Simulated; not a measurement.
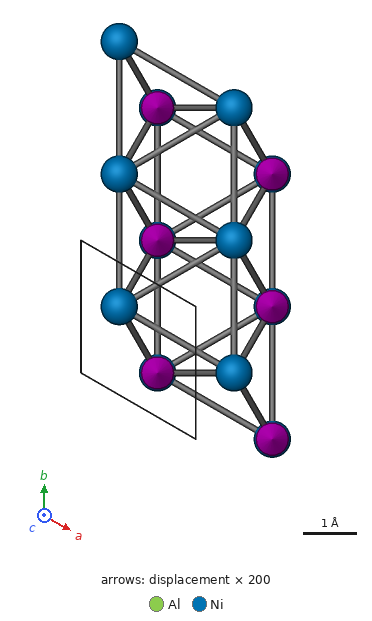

A relaxation of a crystal of AlNi4 (a generated structure, set up in P6_3/mmc) (coarse preliminary run). The starting structure is drawn; purple arrows show the displacements (the part carried along by the change of the cell is left out), 200 times their true length.

Style: ball-and-stick. Shown: the cell of the calculation, repeated 2 × 3 × 1 with one cell outlined, along the c axis.

All numbers below come from DFT PBE, scalar-relativistic, plane waves, PAW.

The input:
```yaml
crystal:
  lattice:
    - [2.53952412, 0.0, 0.0]
    - [-1.26976206, 2.1992924, 0.0]
    - [0.0, 0.0, 19.9858462]
  atoms:
    - { symbol: Al, position: [0.33333333, 0.66666667, 0.75] }
    - { symbol: Al, position: [0.66666667, 0.33333333, 0.25] }
    - { symbol: Ni, position: [0.33333333, 0.66666667, 0.95], spin: 2.0 }
    - { symbol: Ni, position: [0.33333333, 0.66666667, 0.15], spin: 2.0 }
    - { symbol: Ni, position: [0.33333333, 0.66666667, 0.35], spin: 2.0 }
    - { symbol: Ni, position: [0.33333333, 0.66666667, 0.55], spin: 2.0 }
    - { symbol: Ni, position: [0.66666667, 0.33333333, 0.05], spin: 2.0 }
    - { symbol: Ni, position: [0.66666667, 0.33333333, 0.45], spin: 2.0 }
    - { symbol: Ni, position: [0.66666667, 0.33333333, 0.65], spin: 2.0 }
    - { symbol: Ni, position: [0.66666667, 0.33333333, 0.85], spin: 2.0 }
basis:
  ecutwfc: 420
kpoints:
  mp_grid: { grid: [6, 6, 1] }
hamiltonian:
  xc: pbe
scf:
  occupations: { method: gaussian, width: 0.1 }
  lower_state_search: "off"
output:
  forces: true
  stress: true
  eigenvalues: true
  populations: true
magnetization:
  spin_polarized: true
relax:
  adjacent_minimum: "off"
  f_tol: 0.04
  max_steps: 70
  cell: { stress_tol: 0.4 }
```

Command:
```bash
dft run input.yaml --threads 1 --pin off --max-ram 2560MiB --backend cpu --events-out ev --progress --plain --runs-dir out
```

Atoms of which element are displaced furthest, and by how much?

Answer. Nickel: up to 0.032 Å, against 0.000 Å for aluminium.

What happened in the run?

Answer. The largest moves relative to the cell, 0.032 Å, are those of Ni4, Ni5, Ni9 and Ni10. Ni4 goes along +c. Al stays in place. The drawn cell changes as follows: a = b 2.540 → 2.587 Å (+1.9 %), c 19.986 → 19.862 Å (−0.6 %); the volume changes by +3.1 %. Some distances before and after: Ni10–Ni10 2.540 → 2.587 Å, Al1–Al1 2.540 → 2.587 Å, Ni3–Ni10 2.479 → 2.513 Å, Al1–Ni10 2.479 → 2.459 Å. The space group stays P6_3/mmc (No. 194). The energy falls by 0.124 eV per cell of the calculation in 2 accepted moves (3 points after the start). Largest force component: 0.38 eV/Å at the start, 0.04 eV/Å at the end. Pressure: 5.70 GPa at the start and 0.03 GPa at the end. At 1 point the geometry stayed and the basis and grid were re-selected for the new cell (energy shift of 1.1 meV per cell of the calculation at most each time).

Limits of the set-up: the k-point mesh may be coarse for a cell with partly filled bands.

Timing: the PBE cell relaxation behind this (10 atoms in its input) took 26 s on one thread of Intel Xeon 6975P-C (Granite Rapids), with a peak memory of 0.54 GiB. The host was shared, and the program was a development build.
